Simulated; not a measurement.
PtSe2

```xyz
12
Lattice="6.2905 0.0000 0.0000 0.0000 6.2905 0.0000 0.0000 0.0000 6.2905" Properties=species:S:1:pos:R:3 pbc="T T T"
Pt    0.0000    0.0000    0.0000
Pt    3.1452    3.1452    0.0000
Pt    3.1452    0.0000    3.1452
Pt    0.0000    3.1452    3.1452
Se    1.5726    1.5726    1.5726
Se    4.7179    4.7179    1.5726
Se    4.7179    1.5726    4.7179
Se    1.5726    4.7179    4.7179
Se    4.7179    1.5726    1.5726
Se    1.5726    4.7179    1.5726
Se    1.5726    1.5726    4.7179
Se    4.7179    4.7179    4.7179
```

Space group Fm-3m; a generated structure, not necessarily the stable one.

The calculation used DFT, PBE, PAW with the program's default frozen-core files, scalar-relativistic.

Core electrons are frozen (PAW), and the valence fields are smoothed inside the atomic spheres.

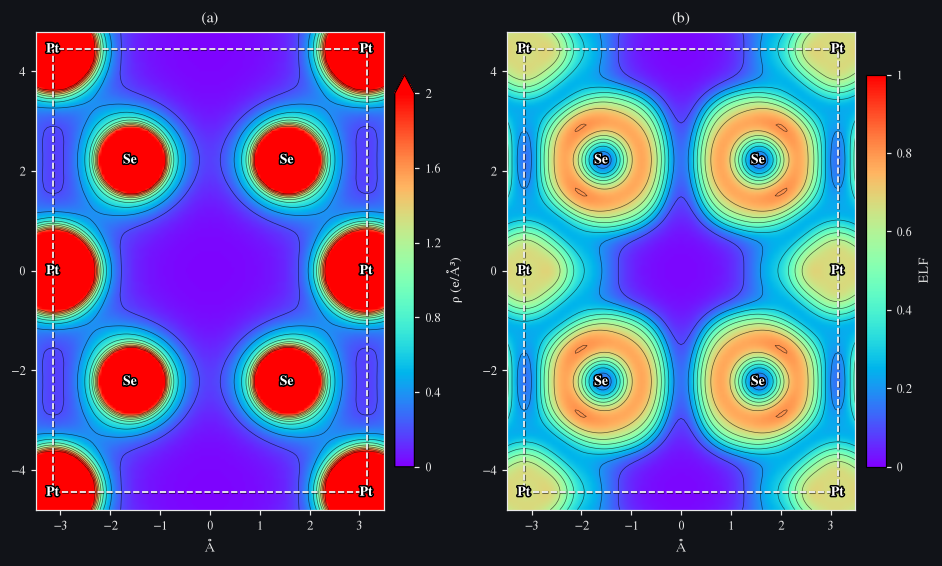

Figure 1. (a) valence pseudo-density; (b) electron localisation function on the (110) plane of the conventional cell.

Question: Describe what can be read from this map.

Answer: The plane passes through Pt and Se nuclei. Pt–Se (2.72 Å): the density is about 0.38 e/Å³ at the midpoint; the ELF is about 0.35 at the midpoint and 0.25 at its lowest between the atoms. Between the atoms the lowest density in this plane is 0.01 e/Å³. The features right at Pt lie inside the PAW spheres, where the map follows smoothed inner orbitals and isn't to be read closely.

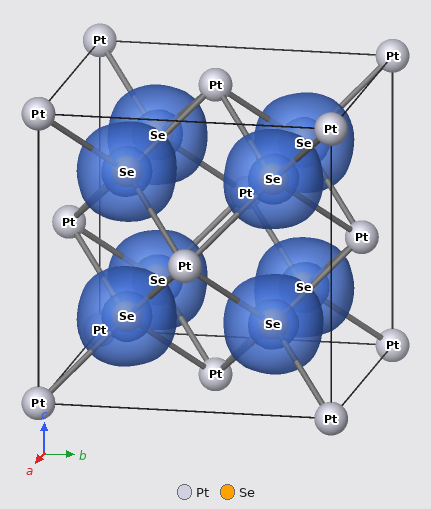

Figure 2. Isosurface of the ELF at 0.65 (blue), seen slightly off an axis. Core shells and regions of very low density are left out. Sticks mark near contacts.

Question: Describe the localisation domains.

Answer: At this value the surface marks out eight regions wrapped around Se (the valence shell of each), counted in one cell of 12 atoms. Any copies at cell faces, edges or corners count once.

Question: Does the calculation give a band gap?

Answer: It has no gap at the Fermi level in this calculation; for some compounds with open d or f shells that is a failure of the functional, or of the magnetic order tried, and not a property.

Run time: the run behind this (3 atoms in its input) took 27 s of wall time on one thread of Arm Neoverse V2, with a peak memory of 0.38 GiB. Command: `dft run input.yaml --threads 1 --pin off --max-ram 4096MiB --backend cpu --events-out ev --progress --plain --runs-dir out`. The host was shared, and the program was a development build.
